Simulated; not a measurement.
**Geometry relaxation of LaCoO$_{3}$ (part 1 of 2)**

System: LaCoO$_{3}$ (Pm-3m, 5 atoms in the cell).
Method: DFT PBEsol, scalar-relativistic, plane waves, PAW, spin-polarised.

The structure was built on a prototype by a generator; it need not be a known phase. Figures and captions count atoms from 1; the log counts them from 0 in places.

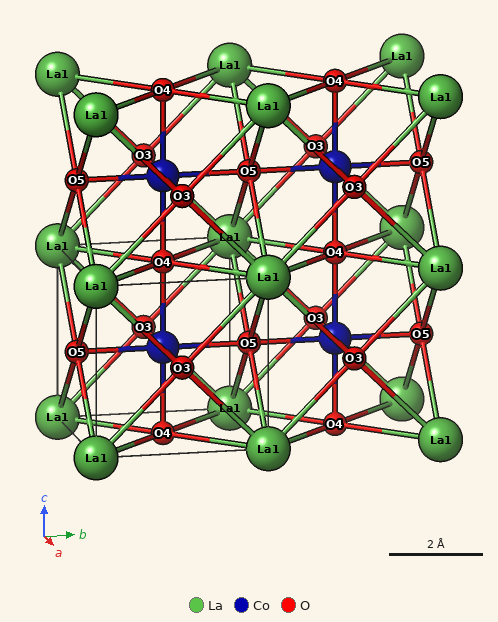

*The input geometry (ball-and-stick view of the cell of the calculation, repeated 1 × 2 × 2, seen slightly off an axis; atoms are numbered from 1 in the order of the input). An atom can appear more than once, as a periodic image.*

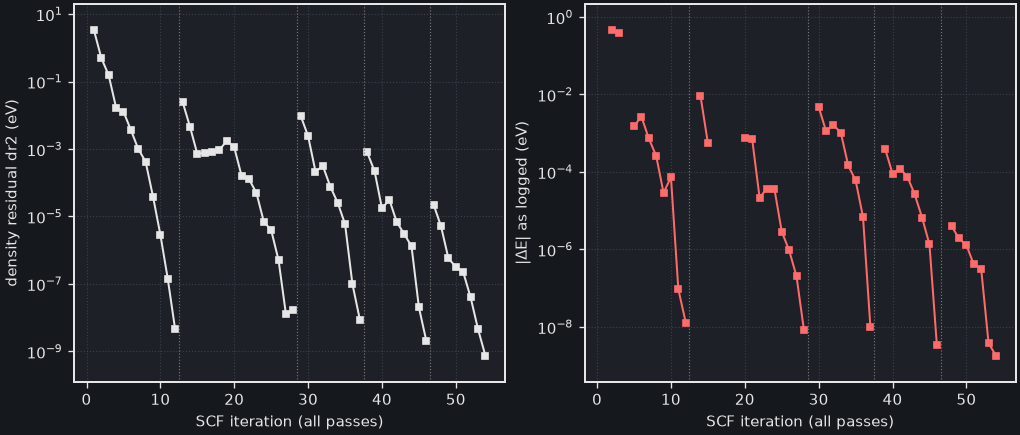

*Convergence of the self-consistent field: density residual dr2 and size of the energy change against the SCF iteration. The dotted lines part the SCF passes of the relaxation: geometry steps, rejected trials and re-solves on a re-selected basis.*

The 5 passes take 8 to 16 iterations each, 54 in all.

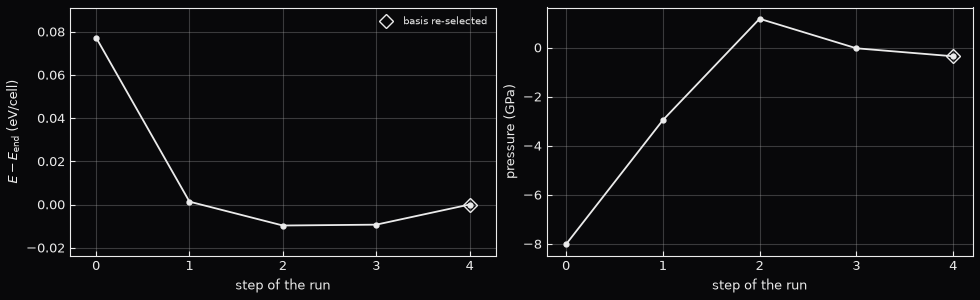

*Progress of the relaxation, step by step (the first geometry is step 0 here and step 1 in the log).*

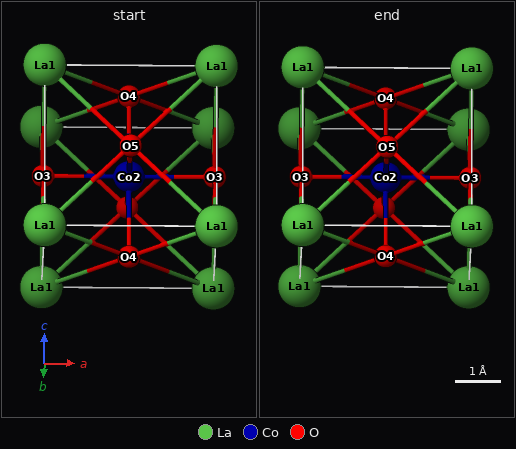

*Before (left) and after (right) the relaxation, at one scale (ball-and-stick view of the cell of the calculation, seen at an oblique angle).*

The energy falls by 86.6 meV per cell of the calculation in 3 geometry steps. All forces vanish by symmetry, so only the cell relaxes. Pressure: −8.01 GPa at the start and −0.35 GPa at the end. The atoms keep their places relative to the cell (all moves are under 0.005 Å). The volume changes by −4.6 %, with a = b = c 3.833 → 3.773 Å (−1.6 %). Among the contacts that change: La1–O3 2.710 → 2.668 Å, Co2–O3 1.916 → 1.886 Å. The space group stays Pm-3m (No. 221). A last SCF at the same geometry on a re-selected plane-wave basis shifts the energy by +9.3 meV per cell of the calculation. (Atoms are counted from 1 in the order of the input.)

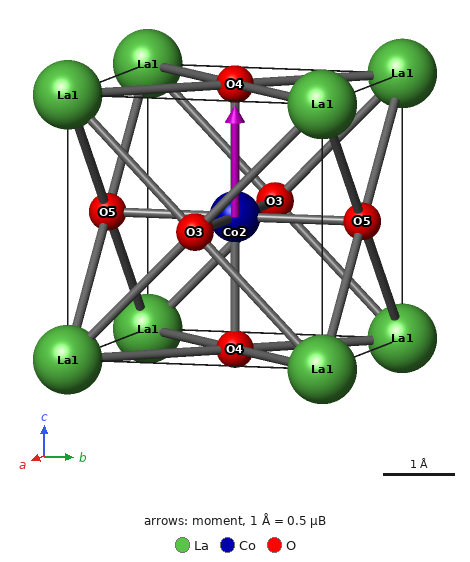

*Magnetic moments of the sites as pink arrows (ball-and-stick view of the cell of the calculation, seen slightly off an axis; atoms are numbered from 1 in the order of the input); small moments hardly show. The run is collinear, so the axis drawn is arbitrary.*

Site moments: Co2 (0.79 μB). They are counted near the atoms and needn't add up to the moment of the cell.

The input that produced these results follows, with the program's output.

Input
```yaml
crystal:
  lattice:
    - [3.83269186, 0.0, 0.0]
    - [0.0, 3.83269186, 0.0]
    - [0.0, 0.0, 3.83269186]
  atoms:
    - { symbol: La, position: [0.0, 0.0, 0.0] }
    - { symbol: Co, position: [0.5, 0.5, 0.5], spin: 1.37 }
    - { symbol: O, position: [0.0, 0.5, 0.5] }
    - { symbol: O, position: [0.5, 0.5, 0.0] }
    - { symbol: O, position: [0.5, 0.0, 0.5] }
basis:
  ecutwfc: 420
kpoints:
  mp_grid: { grid: [6, 6, 6] }
hamiltonian:
  xc: pbesol
scf:
  occupations: { method: gaussian, width: 0.1 }
output:
  forces: true
  stress: true
  eigenvalues: true
  populations: true
magnetization:
  spin_polarized: true
relax:
  adjacent_minimum: "off"
  f_tol: 0.05
  max_steps: 80
  cell: { stress_tol: 0.5 }
```

Run as:
```bash
dft run input.yaml --threads 8 --pin off --max-ram 14336MiB --backend cpu --events-out ev --progress --plain --runs-dir out
```

Log
```
La: projections on atomic orbitals take those of the free atom [Kr 4d10] 4f0 5s2 5p6 5d1 6s2, of charge +0.00 (hamiltonian.pseudopotentials.projection_atoms); the dataset's partial waves leave at most 1.9e-5 of an orbital's norm unspanned inside its sphere
Engine: dft, aarch64-unknown-linux-gnu
Pseudopotentials: kind: paw
Pseudopotential: La, paw, valence charge 11, recommended cutoff 420 eV (normal), La.paw
Pseudopotential: Co, paw, valence charge 17, recommended cutoff 420 eV (normal), Co.paw
Pseudopotential: O, paw, valence charge 6, recommended cutoff 420 eV (normal), O.paw
Functional definition: PBEsol
  exchange = pbesol_x
  correlation = pbesol_c
Crystal: 5 atoms, lattice volume = 56.300 Å³
Basis set: ecut = 420 eV, 1141 PW (Γ), exchange–correlation on 54×54×54 points (8 copies of the dense FFT grid, shifted against one another)
Bands: 29, of which v1, the nominal top of the filled ones, is band 23 counted from 1 (22 counted from 0)
Symmetry: 48 space group operations
Space group: Pm-3m (ITA 221), of the structure as read, at distance tolerance 3.8e-5 Å
Magnetic group: BNS 221.92 (UNI 1594), of the structure as read, at distance tolerance 3.8e-5 Å
k-points: 20 of 216
Non-local potential: La, projectors of the file, l = 0: 3, l = 1: 2, l = 2: 2, l = 3: 3
Non-local potential: Co, projectors of the file, l = 0: 3, l = 1: 2, l = 2: 3, l = 3: 1
Non-local potential: O, projectors of the file, l = 0: 2, l = 1: 2, l = 2: 1
PAW form: soft (Blöchl's): semilocal exchange-correlation on the pseudo side does not see the compensation charge
PAW frozen core: La, regenerated for the run's functional, and the local potential with it (the file was generated under x = pbe(κ = 0.804, μ = 0.2195149727645171), c = pbe(β = 0.06672455060314922))
PAW frozen core: Co, regenerated for the run's functional, and the local potential with it (the file was generated under x = pbe(κ = 0.804, μ = 0.2195149727645171), c = pbe(β = 0.06672455060314922))
PAW frozen core: O, regenerated for the run's functional, and the local potential with it (the file was generated under x = pbe(κ = 0.804, μ = 0.2195149727645171), c = pbe(β = 0.06672455060314922))
PAW one-centre angular grid: La, 590 points (default); XC on 64 Gauss nodes
PAW one-centre angular grid: Co, 590 points (default); XC on 64 Gauss nodes
PAW one-centre angular grid: O, 110 points (default); XC on 64 Gauss nodes
Initial density: superposition of atomic densities (chi_scale 0.1, normalization cell, long waves kept (reshape's long-wave potential 0.00 eV rms))
Starting moments: Σ|m| = 1.37 μB on 1 of 5 sites
Initial wavefunctions: pseudopotential atomic-orbital guess
Functional: x = pbesol(κ = 0.804, μ = 0.12345679012345678), c = pbesol(β = 0.046)
SCF iter   1: F=—  HF=-12939.444606 eV  |F-HF|=—  |Δ(HF+E_count)|=         —  Δρ=4.69e-2 (↑4.68e-2 ↓4.69e-2)  dr2=3.36e0  dr2_m=8.15e-2  M=1.465 μB ∫|m|=1.534 μB  β_m=0.30  ethr=3.10e-3  ⟨swp⟩=3.6  Hψ=4202  notcnv=0
Mixer restart at iter 1: flushing history
preconditioner: auto → Kerker (q_TF=auto, 2.638 Å⁻¹)  [metal: Δε(μ)=0.015 eV  Ē_g=9.296 eV  σ=0.100 eV  W_gap=0.09  n_scr=18 (ndim 8)  ℏωp=29.7 eV  f_vac=0.000  D(μ)=5.51/eV (n_scr^D=80)]
spin=Collinear: Kerker preconditioning applied to the charge; magnetization (m = ρ↑ − ρ↓) channel mixes plain (no charge-response kernel on spin).
SCF iter   2: F=—  HF=-12939.902508 eV  |F-HF|=—  |Δ(HF+E_count)|=   4.58e-1  Δρ=2.64e-2 (↑2.34e-2 ↓2.64e-2)  dr2=5.03e-1  dr2_m=4.78e-2  M=1.498 μB ∫|m|=1.522 μB  β_m=0.41  ethr=3.10e-3  ⟨swp⟩=2.2  Hψ=2183  notcnv=0  defer=34
SCF iter   3: F=—  HF=-12940.287359 eV  |F-HF|=—  |Δ(HF+E_count)|=   3.85e-1  Δρ=1.32e-2 (↑1.32e-2 ↓1.20e-2)  dr2=1.54e-1  dr2_m=1.17e-2  M=1.501 μB ∫|m|=1.534 μB  β_m=0.52  ethr=1.09e-3  ⟨swp⟩=2.3  Hψ=1675  notcnv=0  defer=34
SCF iter   4: F=—  HF=-12940.526431 eV  |F-HF|=—  |Δ(HF+E_count)|=         —  Δρ=4.16e-3 (↑4.16e-3 ↓3.45e-3)  dr2=1.70e-2  dr2_m=1.65e-3  M=1.482 μB ∫|m|=1.529 μB  β_m=0.52  ethr=3.36e-4  ⟨swp⟩=2.0  Hψ=2348  notcnv=0  defer=39
Mixer restart at iter 4: flushing history
SCF iter   5: F=—  HF=-12940.527939 eV  |F-HF|=—  |Δ(HF+E_count)|=   1.51e-3  Δρ=3.10e-3 (↑2.12e-3 ↓3.10e-3)  dr2=1.29e-2  dr2_m=1.14e-3  M=1.474 μB ∫|m|=1.523 μB  β_m=0.76  ethr=3.70e-5  ⟨swp⟩=2.1  Hψ=1976  notcnv=0  defer=39
SCF iter   6: F=—  HF=-12940.530615 eV  |F-HF|=—  |Δ(HF+E_count)|=   2.68e-3  Δρ=2.18e-3 (↑2.18e-3 ↓1.71e-3)  dr2=3.69e-3  dr2_m=5.77e-5  M=1.475 μB ∫|m|=1.527 μB  β_m=0.81  ethr=2.80e-5  ⟨swp⟩=2.1  Hψ=1764  notcnv=0  defer=41
SCF iter   7: F=—  HF=-12940.529883 eV  |F-HF|=—  |Δ(HF+E_count)|=   7.31e-4  Δρ=1.19e-3 (↑6.88e-4 ↓1.19e-3)  dr2=1.01e-3  dr2_m=4.69e-5  M=1.472 μB ∫|m|=1.526 μB  β_m=0.90  ethr=8.02e-6  ⟨swp⟩=2.1  Hψ=1990  notcnv=0  defer=41
SCF iter   8: F=—  HF=-12940.530143 eV  |F-HF|=—  |Δ(HF+E_count)|=   2.60e-4  Δρ=7.56e-4 (↑3.35e-4 ↓7.56e-4)  dr2=4.21e-4  dr2_m=4.80e-5  M=1.475 μB ∫|m|=1.528 μB  β_m=0.92  ethr=2.20e-6  ⟨swp⟩=2.0  Hψ=1775  notcnv=0  defer=41
SCF iter   9: F=—  HF=-12940.530115 eV  |F-HF|=—  |Δ(HF+E_count)|=   2.87e-5  Δρ=2.03e-4 (↑1.08e-4 ↓2.03e-4)  dr2=3.90e-5  dr2_m=1.78e-6  M=1.474 μB ∫|m|=1.527 μB  β_m=0.93  ethr=9.16e-7  ⟨swp⟩=2.0  Hψ=1845  notcnv=0  defer=41
SCF iter  10: F=—  HF=-12940.530188 eV  |F-HF|=—  |Δ(HF+E_count)|=   7.34e-5  Δρ=3.91e-5 (↑3.91e-5 ↓3.89e-5)  dr2=2.86e-6  dr2_m=1.98e-9  M=1.474 μB ∫|m|=1.527 μB  β_m=0.97  ethr=8.49e-8  ⟨swp⟩=2.0  Hψ=1887  notcnv=0  defer=41
SCF iter  11: F=—  HF=-12940.530188 eV  |F-HF|=—  |Δ(HF+E_count)|=   9.37e-8  Δρ=9.11e-6 (↑9.11e-6 ↓7.53e-6)  dr2=1.42e-7  dr2_m=6.30e-10  M=1.474 μB ∫|m|=1.527 μB  β_m=0.98  ethr=6.22e-9  ⟨swp⟩=2.2  Hψ=1716  notcnv=0  defer=41
SCF iter  12: F=-12940.530188 eV  HF=-12940.530188 eV  |F-HF|=2.07e-9  |Δ(HF+E_count)|=   1.29e-8  Δρ=2.10e-6 (↑1.52e-6 ↓2.10e-6)  dr2=4.45e-9  dr2_m=6.47e-11  M=1.474 μB ∫|m|=1.527 μB  ethr=2.17e-10  ⟨swp⟩=8.6  Hψ=4993  notcnv=0
SCF 1 converged in 12 iterations: F = -12940.530188 eV  dr2 = 4.45e-9
  greatest PAW one-centre occupation: 1.001 electrons in one spin orbital (limit 2), on the Co atom at site 1 (counted from 0), in its partial waves of l = 1
relax step   1: F+E_penalty+E_count = -12940.53018806 eV  Δ(F+E_penalty+E_count) = +0.000e0 eV  max|allowed force component| = 2.038e-28 eV/Å  Δτ_max = 0.0000 Å  P = -8.015 GPa  Ω = 56.300 Å³  (12 SCF iters, dr2 threshold 1.00e-7 eV, accepted)
Crystal: 5 atoms, lattice volume = 54.436 Å³
Basis set: ecut = 420 eV, 1045 PW (Γ), exchange–correlation on 54×54×54 points (8 copies of the dense FFT grid, shifted against one another)
Initial density: handed on by an earlier stage of this run
Starting moments: Σ|m| = 1.37 μB on 1 of 5 sites; this step starts from the density that it was given
Initial wavefunctions: those handed on with the density
iter 1 solved again at ethr=5.29e-5 eV; its pass at ethr=3.10e-3 eV (dr2=2.44e-2 eV) is discarded
SCF iter   1: F=—  HF=-12940.597294 eV  |F-HF|=—  |Δ(HF+E_count)|=         —  Δρ=4.96e-3 (↑4.96e-3 ↓3.43e-3)  dr2=2.53e-2  dr2_m=7.28e-4  M=1.441 μB ∫|m|=1.494 μB  β_m=0.30  ethr=5.29e-5  ⟨swp⟩=1.0  Hψ=6621  notcnv=0
preconditioner: auto → Kerker (q_TF=auto, 2.653 Å⁻¹)  [metal: Δε(μ)=0.026 eV  Ē_g=10.511 eV  σ=0.100 eV  W_gap=0.15  n_scr=18 (ndim 8)  ℏωp=30.2 eV  f_vac=0.000  D(μ)=5.07/eV (n_scr^D=80)]
spin=Collinear: Kerker preconditioning applied to the charge; magnetization (m = ρ↑ − ρ↓) channel mixes plain (no charge-response kernel on spin).
SCF iter   2: F=—  HF=-12940.588105 eV  |F-HF|=—  |Δ(HF+E_count)|=   9.19e-3  Δρ=1.92e-3 (↑1.92e-3 ↓1.36e-3)  dr2=4.63e-3  dr2_m=2.32e-4  M=1.444 μB ∫|m|=1.496 μB  β_m=0.39  ethr=5.29e-5  ⟨swp⟩=2.0  Hψ=1420  notcnv=0
SCF iter   3: F=—  HF=-12940.587552 eV  |F-HF|=—  |Δ(HF+E_count)|=   5.53e-4  Δρ=1.73e-3 (↑1.18e-3 ↓1.73e-3)  dr2=7.14e-4  dr2_m=8.53e-4  M=1.429 μB ∫|m|=1.481 μB  β_m=0.69  ethr=1.01e-5  ⟨swp⟩=2.4  Hψ=1849  notcnv=0
SCF iter   4: F=—  HF=-12940.591424 eV  |F-HF|=—  |Δ(HF+E_count)|=         —  Δρ=3.20e-3 (↑2.06e-3 ↓3.20e-3)  dr2=7.70e-4  dr2_m=3.32e-3  M=1.395 μB ∫|m|=1.449 μB  β_m=0.69  ethr=1.55e-6  ⟨swp⟩=2.0  Hψ=2000  notcnv=0
Mixer restart at iter 4: flushing history
SCF iter   5: F=—  HF=-12940.595123 eV  |F-HF|=—  |Δ(HF+E_count)|=         —  Δρ=4.88e-3 (↑4.02e-3 ↓4.88e-3)  dr2=8.28e-4  dr2_m=9.69e-3  M=1.334 μB ∫|m|=1.392 μB  β_m=0.69  ethr=1.55e-6  ⟨swp⟩=2.0  Hψ=2092  notcnv=0
Mixer restart at iter 5: flushing history
SCF iter   6: F=—  HF=-12940.598574 eV  |F-HF|=—  |Δ(HF+E_count)|=         —  Δρ=7.79e-3 (↑7.27e-3 ↓7.79e-3)  dr2=9.50e-4  dr2_m=2.77e-2  M=1.228 μB ∫|m|=1.295 μB  β_m=0.69  ethr=1.55e-6  ⟨swp⟩=2.1  Hψ=1754  notcnv=0
Mixer restart at iter 6: flushing history
SCF iter   7: F=—  HF=-12940.606084 eV  |F-HF|=—  |Δ(HF+E_count)|=         —  Δρ=1.35e-2 (↑1.33e-2 ↓1.35e-2)  dr2=1.75e-3  dr2_m=8.75e-2  M=1.039 μB ∫|m|=1.125 μB  β_m=0.69  ethr=1.55e-6  ⟨swp⟩=2.0  Hψ=1817  notcnv=0
Mixer restart at iter 7: flushing history
SCF iter   8: F=—  HF=-12940.606818 eV  |F-HF|=—  |Δ(HF+E_count)|=   7.34e-4  Δρ=1.00e-2 (↑9.66e-3 ↓1.00e-2)  dr2=1.12e-3  dr2_m=4.73e-2  M=0.952 μB ∫|m|=1.039 μB  β_m=0.46  ethr=1.55e-6  ⟨swp⟩=2.0  Hψ=2141  notcnv=0
SCF iter   9: F=—  HF=-12940.606124 eV  |F-HF|=—  |Δ(HF+E_count)|=   6.94e-4  Δρ=4.86e-4 (↑4.86e-4 ↓4.22e-4)  dr2=1.58e-4  dr2_m=6.61e-5  M=0.917 μB ∫|m|=0.995 μB  β_m=0.75  ethr=1.55e-6  ⟨swp⟩=2.1  Hψ=2271  notcnv=0  defer=2
SCF iter  10: F=—  HF=-12940.606146 eV  |F-HF|=—  |Δ(HF+E_count)|=   2.16e-5  Δρ=5.70e-4 (↑3.19e-4 ↓5.70e-4)  dr2=1.27e-4  dr2_m=8.91e-5  M=0.918 μB ∫|m|=0.996 μB  β_m=0.87  ethr=3.43e-7  ⟨swp⟩=2.2  Hψ=1784  notcnv=0  defer=2
SCF iter  11: F=—  HF=-12940.606183 eV  |F-HF|=—  |Δ(HF+E_count)|=   3.71e-5  Δρ=5.80e-4 (↑5.80e-4 ↓1.88e-4)  dr2=5.02e-5  dr2_m=5.98e-5  M=0.917 μB ∫|m|=0.995 μB  β_m=0.70  ethr=2.77e-7  ⟨swp⟩=2.0  Hψ=2096  notcnv=0  defer=2
SCF iter  12: F=—  HF=-12940.606146 eV  |F-HF|=—  |Δ(HF+E_count)|=   3.70e-5  Δρ=1.67e-4 (↑5.74e-5 ↓1.67e-4)  dr2=7.00e-6  dr2_m=4.36e-6  M=0.917 μB ∫|m|=0.993 μB  β_m=0.85  ethr=1.09e-7  ⟨swp⟩=2.0  Hψ=2131  notcnv=0  defer=2
SCF iter  13: F=—  HF=-12940.606149 eV  |F-HF|=—  |Δ(HF+E_count)|=   2.88e-6  Δρ=1.14e-4 (↑1.14e-4 ↓4.37e-5)  dr2=3.95e-6  dr2_m=2.14e-6  M=0.917 μB ∫|m|=0.994 μB  β_m=0.81  ethr=1.52e-8  ⟨swp⟩=2.0  Hψ=2066  notcnv=0  defer=2
SCF iter  14: F=—  HF=-12940.606150 eV  |F-HF|=—  |Δ(HF+E_count)|=   9.40e-7  Δρ=1.01e-4 (↑1.01e-4 ↓6.43e-5)  dr2=5.03e-7  dr2_m=3.29e-6  M=0.917 μB ∫|m|=0.994 μB  β_m=0.86  ethr=8.58e-9  ⟨swp⟩=2.0  Hψ=1660  notcnv=0  defer=2
SCF iter  15: F=—  HF=-12940.606150 eV  |F-HF|=—  |Δ(HF+E_count)|=   2.02e-7  Δρ=1.63e-5 (↑1.49e-5 ↓1.63e-5)  dr2=1.25e-8  dr2_m=1.17e-7  M=0.917 μB ∫|m|=0.994 μB  β_m=0.93  ethr=1.09e-9  ⟨swp⟩=2.1  Hψ=2097  notcnv=0  defer=2
SCF iter  16: F=-12940.606150 eV  HF=-12940.606150 eV  |F-HF|=1.42e-8  |Δ(HF+E_count)|=   8.35e-9  Δρ=5.15e-6 (↑1.65e-6 ↓5.15e-6)  dr2=1.71e-8  dr2_m=2.39e-9  M=0.917 μB ∫|m|=0.994 μB  ethr=2.71e-11  ⟨swp⟩=4.1  Hψ=4195  notcnv=0
SCF 2 converged in 16 iterations: F = -12940.606150 eV  dr2 = 1.71e-8
relax step   2: F+E_penalty+E_count = -12940.60614964 eV  Δ(F+E_penalty+E_count) = -7.596e-2 eV  max|allowed force component| = 5.806e-29 eV/Å  Δτ_max = 0.0000 Å  P = -2.959 GPa  Ω = 54.436 Å³  energy of the carried Pulay correction = +8.837e-3 eV  (16 SCF iters, dr2 threshold 5.00e-7 eV, accepted)
Crystal: 5 atoms, lattice volume = 53.400 Å³
Basis set: ecut = 420 eV, 1021 PW (Γ), exchange–correlation on 54×54×54 points (8 copies of the dense FFT grid, shifted against one another)
iter 1 solved again at ethr=2.04e-5 eV; its pass at ethr=3.10e-3 eV (dr2=9.37e-3 eV) is discarded
```

The PBEsol cell relaxation behind this (5 atoms in its input) needed 4.5 s of wall time on 8 threads of Arm Neoverse V2, with a peak memory of 0.49 GiB. The host was shared with other jobs. The program was a development build.
